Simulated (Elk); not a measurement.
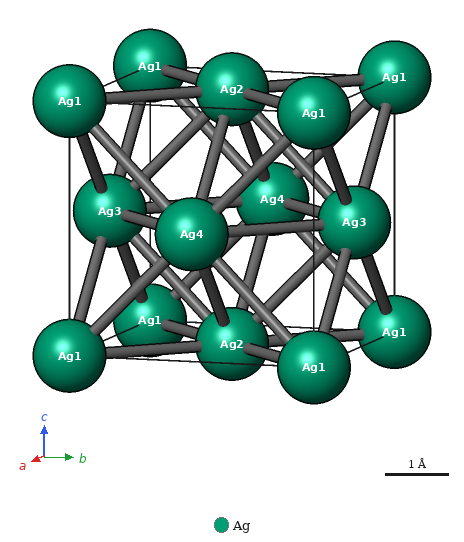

**Figure 1.** The input geometry (ball-and-stick view of the cell of the calculation, seen slightly off an axis; atoms are numbered from 1 in the order of the input). Near neighbours in the crystal (not all of them lie inside the picture): Ag has 12 Ag at 2.93 Å.

# Ag: density-of-states calculation

- system: Ag (4 atoms in the cell)
- method: DFT, PBE, all-electron APW+lo, core hole, Dirac cores, scalar-relativistic bands, no spin polarisation (Elk 11.2.3 (patched build))

The structure was built on a prototype by a generator; it need not be a known phase. It belongs to a series of runs on one base structure; here: hole of 0.5 electron in 3p3/2 of atom 1 (Ag).

### Standard output
```
┌─────────────────────────────────┐
│ Elk code version 11.2.3 started │
└─────────────────────────────────┘

Info(readinput): the functional depends on the density's gradient
 twice the muffin-tin radial points are taken where nrmtscf is not given

┌──────────────────┐
│ Current task : 0 │
└──────────────────┘

┌───────────────────┐
│ Current task : 10 │
└───────────────────┘

Info(writedos):
 Total density of states written to TDOS.OUT

 Partial density of states written to PDOS_Sss_Aaaaa.OUT
 for all species and atoms

 Spin-quantisation axis :    0.000000000       0.000000000       1.000000000

 Eigenvalues of a random matrix symmetrised with the site
 symmetries in the Yₗₘ basis written to ELMIREP.OUT for all
 species and atoms. Degenerate eigenvalues correspond to
 irreducible representations of each site symmetry group

 Interstitial density of states written to IDOS.OUT

 Fermi energy is at zero in plots

 DOS units are states/Hartree/unit cell

┌──────────────────┐
│ Elk code stopped │
└──────────────────┘
```

### INFO.OUT (set-up, first and last loops)
```
┌─────────────────────────┐
│ Elk code version 11.2.3 │
└─────────────────────────┘

All units are atomic (Hartree, Bohr, etc.)

┌─────────────────────────────────────────────────┐
│ Ground-state run starting from atomic densities │
└─────────────────────────────────────────────────┘

Lattice vectors :
   7.836456719       0.000000000       0.000000000
   0.000000000       7.836456719       0.000000000
   0.000000000       0.000000000       7.836456719

Reciprocal lattice vectors :
  0.8017890652       0.000000000       0.000000000
   0.000000000      0.8017890652       0.000000000
   0.000000000       0.000000000      0.8017890652

Unit cell volume      :    481.2372295
Brillouin zone volume :   0.5154426928

Muffin-tin inner radius fraction :   0.1000000000E-01

Nuclei treated as point charges

Species : 1 (Ag_h1)
 parameters loaded from : Ag_h1.in
 name : silver
 nuclear charge    :   -47.00000000
 electronic charge :    47.00000000
 atomic mass :    196631.6998
 muffin-tin radius :    2.630000000
 number of radial points in muffin-tin :    897
 inner part over the whole radius :   0.9871603681E-02
 number on inner part of muffin-tin    :    645
 approximate nuclear radius :   0.8648227117E-04
 number of mesh points to nuclear radius :    334
 atomic positions (lattice), magnetic fields (Cartesian) :
  1 :   0.00000000  0.00000000  0.00000000    0.00000000  0.00000000  0.00000000

Species : 2 (Ag)
 parameters loaded from : Ag.in
 name : silver
 nuclear charge    :   -47.00000000
 electronic charge :    47.00000000
 atomic mass :    196631.6998
 muffin-tin radius :    2.630000000
 number of radial points in muffin-tin :    897
 inner part over the whole radius :   0.9871603681E-02
 number on inner part of muffin-tin    :    645
 approximate nuclear radius :   0.8648227117E-04
 number of mesh points to nuclear radius :    334
 atomic positions (lattice), magnetic fields (Cartesian) :
  1 :   0.50000000  0.50000000  0.00000000    0.00000000  0.00000000  0.00000000
  2 :   0.50000000  0.00000000  0.50000000    0.00000000  0.00000000  0.00000000
  3 :   0.00000000  0.50000000  0.50000000    0.00000000  0.00000000  0.00000000

Total number of atoms per unit cell :    4
Total muffin-tin volume :    304.8006200
 ratio of muffin-tin to unit cell volume :   0.6333687449

Spin treatment :
 spin-unpolarised

Number of Bravais lattice symmetries :   48
Number of crystal symmetries         :   48
Crystal has inversion symmetry
Real symmetric eigensolver will be used

k-point grid :      6     6     6
k-point offset :    0.000000000       0.000000000       0.000000000
k-point set is reduced with full crystal symmetry group
Total number of k-points :       20

Muffin-tin radius times maximum |G+k| :    7.000000000
 using average radius
Maximum |G+k| for APW functions       :    2.661596958
Maximum (1/2)|G+k|²                   :    3.542049184
Maximum |G| for potential and density :    12.00000000
Constant for pseudocharge density :    8
 order of it for each species :   15  15
 order of it for pair densities of each species (exact exchange by exxq0 0: 15) :   10  10
Radial integration step length :    4

G-vector grid sizes :     30    30    30
Number of G-vectors :    13949

Maximum angular momentum used for
 APW functions            :    8
 outer part of muffin-tin :    6
 inner part of muffin-tin :    3

Total nuclear charge    :   -188.0000000
Total core charge       :    111.5000000
Total valence charge    :    76.50000000
Total excess charge     :    0.000000000
Total electronic charge :    188.0000000

Effective Wigner radius, rₛ :   0.8486023949

Number of empty states         :     40
Total number of valence states :     79
Total number of core states    :    112

Third-order local-orbitals added for an l without core states : T
Total number of local-orbitals :     72

Exchange-correlation functional :     20     0     0
 Perdew-Burke-Ernzerhof, Phys. Rev. Lett. 77, 3865 (1996)
 gradient requirement :    1
 generalised gradient approximation (GGA)

Smearing type :    3
 Fermi-Dirac
Smearing width :   0.3000000000E-02
Effective electronic temperature (K) :    947.3250744

Mixing type :    3
 Broyden mixing, J. Phys. A: Math. Gen. 17, L317 (1984)

Kohn-Sham potential initialised from atomic data

┌──────────────────────────────┐
│ Self-consistent loop started │
└──────────────────────────────┘

┌─────────────────┐
│ Loop number : 1 │
└─────────────────┘

Energies :
 Fermi                       :     0.10870678134794
 sum of occupied eigenvalues :     -12759.636988886
 electron kinetic            :      22229.545952228
 core electron kinetic       :      21447.704523755
 Coulomb                     :     -42892.920139015
 Coulomb potential           :     -34221.513865979
 nuclear-nuclear             :     -2584.8315601394
 electron-nuclear            :     -46477.435699350
 Hartree                     :      6169.3471204745
 Madelung                    :     -25782.163206026
 xc potential                :     -767.66907513477
 exchange                    :     -586.13429915567
 correlation                 :     -10.075057942833
 electron entropic           :    -0.89967226073769E-03
 total energy                :     -21259.584443558

Charges :
 core                        :    111.5000000
 valence                     :    76.50000000
 interstitial                :    4.432557322
 muffin-tins (core leakage)
  species : 1 (Ag_h1)
   atom 1                    :    45.87166666     ( -0.1136702949E-05)
  species : 2 (Ag)
   atom 1                    :    45.89859200     ( -0.1157077165E-05)
   atom 2                    :    45.89859200     ( -0.1157077165E-05)
   atom 3                    :    45.89859200     ( -0.1157077165E-05)
 total in muffin-tins        :    183.5674427
 total calculated charge     :    187.9989479
 total charge                :    188.0000000
 error                       :   0.1052142144E-02

┌─────────────────┐
│ Loop number : 2 │
└─────────────────┘

Energies :
 Fermi                       :     0.10950233051236
 sum of occupied eigenvalues :     -12759.720817530
 electron kinetic            :      22229.763952685
 core electron kinetic       :      21447.611407564
 Coulomb                     :     -42893.339191962
 Coulomb potential           :     -34221.199677252
 nuclear-nuclear             :     -2584.8315601394
 electron-nuclear            :     -46478.593864339
 Hartree                     :      6170.0862325157
 Madelung                    :     -25782.739353337
 xc potential                :     -768.28509296371
 exchange                    :     -586.16404897788
 correlation                 :     -10.075186383730
 electron entropic           :    -0.89213328975189E-03
 total energy                :     -21259.815366772

Charges :
 core                        :    111.5000000
 valence                     :    76.50000000
 interstitial                :    4.421930746
 muffin-tins (core leakage)
  species : 1 (Ag_h1)
   atom 1                    :    45.87058417     ( -0.1136704800E-05)
  species : 2 (Ag)
   atom 1                    :    45.90249503     ( -0.1157079140E-05)
   atom 2                    :    45.90249503     ( -0.1157079140E-05)
   atom 3                    :    45.90249503     ( -0.1157079140E-05)
 total in muffin-tins        :    183.5780693
 total calculated charge     :    187.9989468
 total charge                :    188.0000000
 error                       :   0.1053196065E-02

RMS change in Kohn-Sham potential (target) :   0.1258177535     (  0.1000000000E-05)
Absolute change in total energy (target)   :   0.2309232138     (  0.1000000000E-04)

[... loops left out ...]

┌──────────────────┐
│ Loop number : 17 │
└──────────────────┘

Energies :
 Fermi                       :     0.22647016173167
 sum of occupied eigenvalues :     -12744.507464043
 electron kinetic            :      22243.050669897
 core electron kinetic       :      21446.810201305
 Coulomb                     :     -42904.905643309
 Coulomb potential           :     -34208.452218754
 nuclear-nuclear             :     -2584.8315601394
 electron-nuclear            :     -46514.745739835
 Hartree                     :      6194.6716566648
 Madelung                    :     -25800.679533932
 xc potential                :     -779.10591518656
 exchange                    :     -587.14658113546
 correlation                 :     -10.079163323029
 electron entropic           :    -0.72638027571163E-03
 total energy                :     -21259.081444251

Charges :
 core                        :    111.5000000
 valence                     :    76.50000000
 interstitial                :    4.019081534
 muffin-tins (core leakage)
  species : 1 (Ag_h1)
   atom 1                    :    45.89059424     ( -0.1136720503E-05)
  species : 2 (Ag)
   atom 1                    :    46.03010808     ( -0.1157110741E-05)
   atom 2                    :    46.03010808     ( -0.1157110741E-05)
   atom 3                    :    46.03010808     ( -0.1157110741E-05)
 total in muffin-tins        :    183.9809185
 total calculated charge     :    187.9988455
 total charge                :    188.0000000
 error                       :   0.1154518875E-02

RMS change in Kohn-Sham potential (target) :   0.1615683614E-07 (  0.1000000000E-05)
Absolute change in total energy (target)   :   0.4414152500E-05 (  0.1000000000E-04)

Convergence targets achieved

┌──────────────────┐
│ Loop number : 18 │
└──────────────────┘

Energies :
 Fermi                       :     0.22647013042973
 sum of occupied eigenvalues :     -12744.507469046
 electron kinetic            :      22243.050665050
 core electron kinetic       :      21446.810198045
 Coulomb                     :     -42904.905642807
 Coulomb potential           :     -34208.452218699
 nuclear-nuclear             :     -2584.8315601394
 electron-nuclear            :     -46514.745739252
 Hartree                     :      6194.6716565844
 Madelung                    :     -25800.679533457
 xc potential                :     -779.10591539602
 exchange                    :     -587.14658112494
 correlation                 :     -10.079163320262
 electron entropic           :    -0.72638026068032E-03
 total energy                :     -21259.081448583

Charges :
 core                        :    111.5000000
 valence                     :    76.50000000
 interstitial                :    4.019081494
 muffin-tins (core leakage)
  species : 1 (Ag_h1)
   atom 1                    :    45.89059426     ( -0.1136720243E-05)
  species : 2 (Ag)
   atom 1                    :    46.03010808     ( -0.1157111537E-05)
   atom 2                    :    46.03010808     ( -0.1157111537E-05)
   atom 3                    :    46.03010808     ( -0.1157111537E-05)
 total in muffin-tins        :    183.9809185
 total calculated charge     :    187.9988455
 total charge                :    188.0000000
 error                       :   0.1154519161E-02

┌──────────────────────────────┐
│ Self-consistent loop stopped │
└──────────────────────────────┘

Wrote STATE.OUT
```

### File EVALCORE.OUT
```
Species :    1 (Ag_h1), atom :    1
 n =  1, l =  0, k =  1 :   -930.7689540
 n =  2, l =  0, k =  1 :   -137.2275371
 n =  2, l =  1, k =  1 :   -127.5630650
 n =  2, l =  1, k =  2 :   -121.1141312
 n =  3, l =  0, k =  1 :   -25.21281960
 n =  3, l =  1, k =  1 :   -21.36870988
 n =  3, l =  1, k =  2 :   -20.22162996
 n =  3, l =  2, k =  2 :   -13.42478506
 n =  3, l =  2, k =  3 :   -13.19296135

Species :    2 (Ag), atom :    1
 n =  1, l =  0, k =  1 :   -930.0242916
 n =  2, l =  0, k =  1 :   -136.6255285
 n =  2, l =  1, k =  1 :   -126.9397317
 n =  2, l =  1, k =  2 :   -120.4961867
 n =  3, l =  0, k =  1 :   -24.78256998
 n =  3, l =  1, k =  1 :   -20.93020077
 n =  3, l =  1, k =  2 :   -19.79290740
 n =  3, l =  2, k =  2 :   -12.97544398
 n =  3, l =  2, k =  3 :   -12.74639542

Species :    2 (Ag), atom :    2
 n =  1, l =  0, k =  1 :   -930.0242916
 n =  2, l =  0, k =  1 :   -136.6255285
 n =  2, l =  1, k =  1 :   -126.9397317
 n =  2, l =  1, k =  2 :   -120.4961867
 n =  3, l =  0, k =  1 :   -24.78256998
 n =  3, l =  1, k =  1 :   -20.93020077
 n =  3, l =  1, k =  2 :   -19.79290740
 n =  3, l =  2, k =  2 :   -12.97544398
 n =  3, l =  2, k =  3 :   -12.74639542

Species :    2 (Ag), atom :    3
 n =  1, l =  0, k =  1 :   -930.0242916
 n =  2, l =  0, k =  1 :   -136.6255285
 n =  2, l =  1, k =  1 :   -126.9397317
 n =  2, l =  1, k =  2 :   -120.4961867
 n =  3, l =  0, k =  1 :   -24.78256998
 n =  3, l =  1, k =  1 :   -20.93020077
 n =  3, l =  1, k =  2 :   -19.79290740
 n =  3, l =  2, k =  2 :   -12.97544398
 n =  3, l =  2, k =  3 :   -12.74639542
```

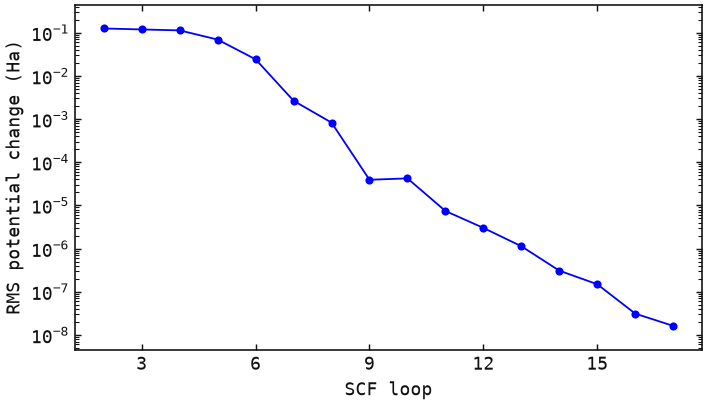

**Figure 2.** Convergence of the self-consistent field: RMS potential change against the SCF loop. The residual falls almost steadily, with no more than small rises.

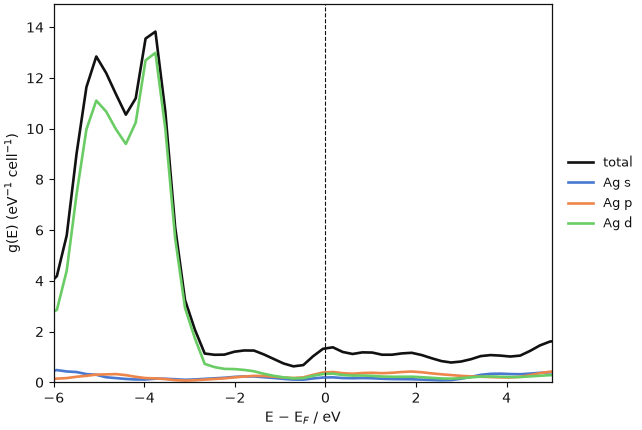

**Figure 3.** Density of states (resolved by atom and angular momentum inside the muffin-tin spheres), with energies from the Fermi level.

This output came from the following input.

### The input (elk.in)
```
tasks
  0
  10

xctype
  20

rgkmax
  7.0

gmaxvr
  12.0

lmaxapw
  8

lmaxo
  6

lmaxi
  3

nrmtscf
  1.5

nempty
  10

epspot
  1e-06

epsengy
  1e-05

maxscl
  120

lradstp
  4

swidth
  0.003

sppath
  './'

avec
  7.83645671850 0.00000000000 0.00000000000
  0.00000000000 7.83645671850 0.00000000000
  0.00000000000 0.00000000000 7.83645671850

atoms
  2
  'Ag_h1.in'
  1
  0.000000000000 0.000000000000 0.000000000000   0.000 0.000 0.000
  'Ag.in'
  3
  0.500000000000 0.500000000000 0.000000000000   0.000 0.000 0.000
  0.500000000000 0.000000000000 0.500000000000   0.000 0.000 0.000
  0.000000000000 0.500000000000 0.500000000000   0.000 0.000 0.000

ngridk
  6 6 6

wplot
  150 100 1
  -0.45 0.75
```

Launched with:
```bash
OMP_NUM_THREADS=1 elk
```

### Results in brief

- outcome: converged
- space group (tolerance 0.01 Å): Fm-3m (225)
- total energy: −21259.081449 hartree
- Fermi energy: 0.226470 hartree
- hardware: 1 thread of Intel Xeon @ 2.90GHz (Ice Lake), 64 GiB of memory available, shared host
- wall time: 49 s
- peak memory: 0.07 GiB
